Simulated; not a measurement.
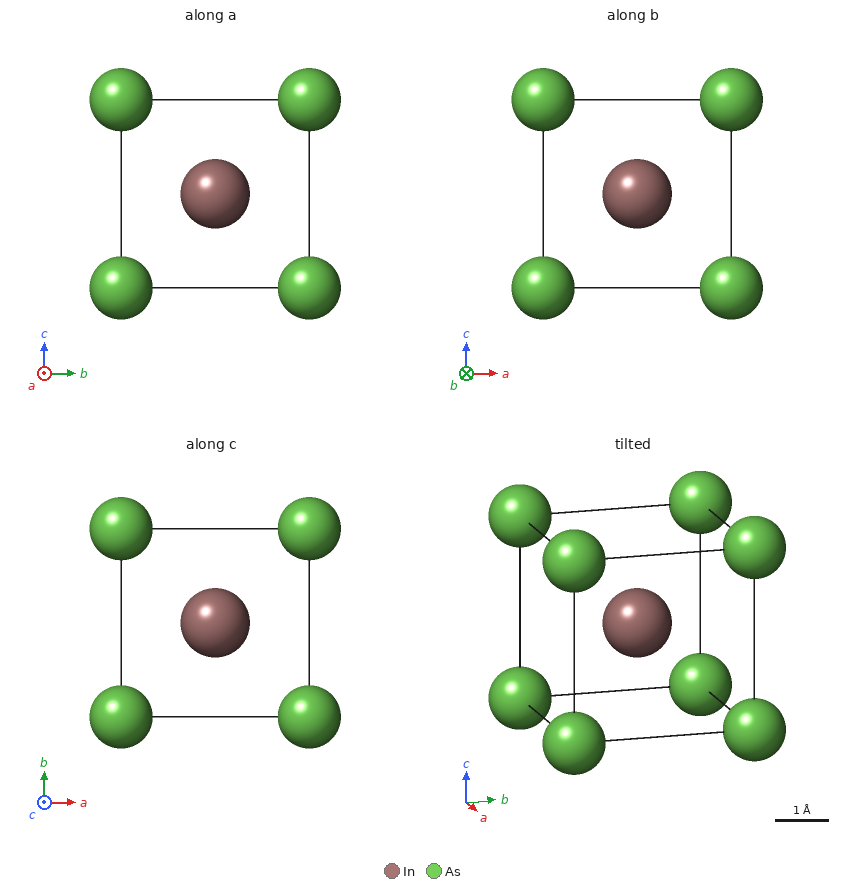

The figure gives a spheres-only picture of the atoms, viewed along the a axis, along the b axis, along the c axis and slightly off an axis. The frame is the conventional unit cell; atoms at its boundary are shown with their periodic copies.

Lattice parameters: a = 3.5786 Å, b = 3.5786 Å, c = 3.5786 Å, α = 90.000°, β = 90.000°, γ = 90.000°.

Question: Express the structure as a CIF in P1 with every atom of the cell.

Answer:
```cif
data_structure
_symmetry_space_group_name_H-M 'P 1'
_symmetry_Int_Tables_number 1
_cell_length_a 3.5786
_cell_length_b 3.5786
_cell_length_c 3.5786
_cell_angle_alpha 90.000
_cell_angle_beta 90.000
_cell_angle_gamma 90.000
_cell_volume 45.83
loop_
_atom_site_label
_atom_site_type_symbol
_atom_site_fract_x
_atom_site_fract_y
_atom_site_fract_z
_atom_site_occupancy
In1 In 0.5000 0.5000 0.5000 1
As1 As 0.0000 0.0000 0.0000 1
```

The structure comes from a structure type filled with these elements by a generator (whether the compound takes this form wasn't checked). This is the structure after a relaxation with the program, DFT PBE, scalar-relativistic, plane waves, PAW.

The PBE cell relaxation behind this (2 atoms in its input) took 32 s (wall time) on one thread of Arm Neoverse V1, with a peak memory of 0.46 GiB. The command was `dft run input.yaml --threads 1 --pin off --max-ram 2560MiB --backend cpu --events-out ev --progress --plain --runs-dir out`. The host was shared with other jobs. The program was a development build.
